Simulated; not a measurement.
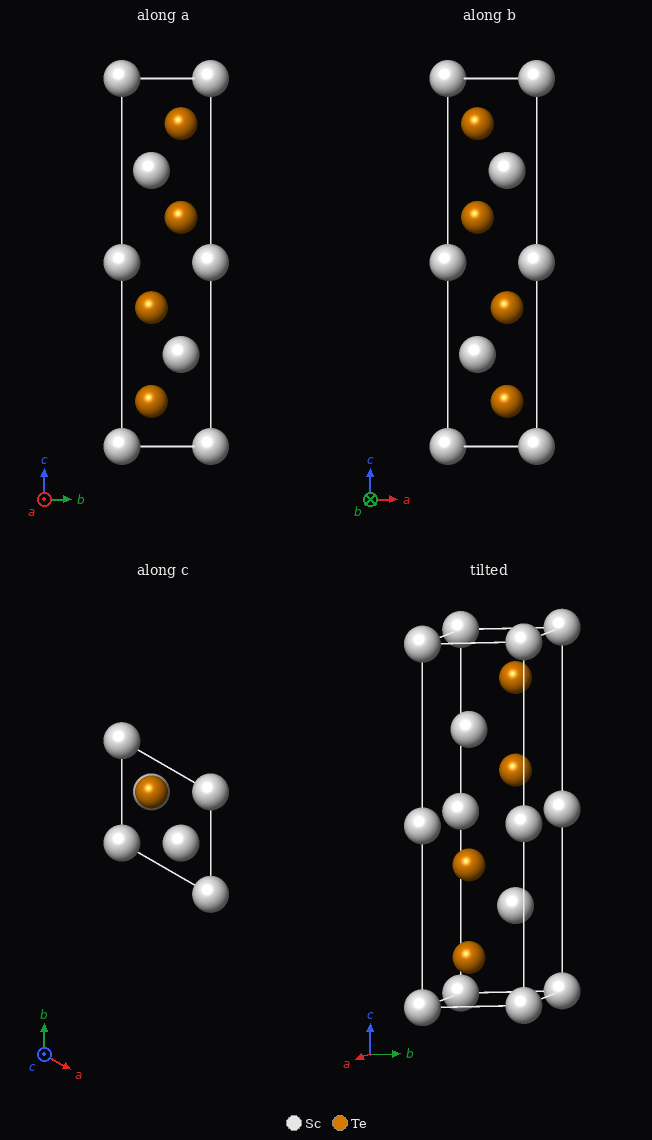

Drawn in the spheres-only manner and seen along the a axis, along the b axis, along the c axis and slightly off an axis. The box is the conventional unit cell; atoms on or close to its faces, edges and corners are drawn wherever they repeat.

Lattice parameters: a = 4.0443 Å, b = 4.0443 Å, c = 14.5335 Å, α = 90.000°, β = 90.000°, γ = 120.000°.

> Convert the drawing into a CIF with its space group and independent sites, with free fractional coordinates to two decimals.

```cif
data_structure
_symmetry_space_group_name_H-M 'P 63/m m c'
_symmetry_Int_Tables_number 194
_cell_length_a 4.0443
_cell_length_b 4.0443
_cell_length_c 14.5335
_cell_angle_alpha 90.000
_cell_angle_beta 90.000
_cell_angle_gamma 120.000
_cell_volume 205.86
loop_
_atom_site_label
_atom_site_type_symbol
_atom_site_symmetry_multiplicity
_atom_site_Wyckoff_symbol
_atom_site_fract_x
_atom_site_fract_y
_atom_site_fract_z
_atom_site_occupancy
Sc1 Sc 2 a 0.00 0.00 0.00 1
Te1 Te 4 f 0.6667 0.3333 0.12 1
Sc2 Sc 2 c 0.3333 0.6667 0.25 1
```

The structure comes from a structure type filled with these elements by a generator (whether the compound takes this form wasn't checked). It was relaxed with DFT PBE, scalar-relativistic, plane waves, PAW.

Time and hardware: the PBE cell relaxation behind this (8 atoms in its input) took 3.3 min on one thread of Arm Neoverse V1, with a peak memory of 0.68 GiB. The command was `dft run input.yaml --threads 1 --pin off --max-ram 2560MiB --backend cpu --events-out ev --progress --plain --runs-dir out`. The host was shared, so the time is rough. The program was a development build.
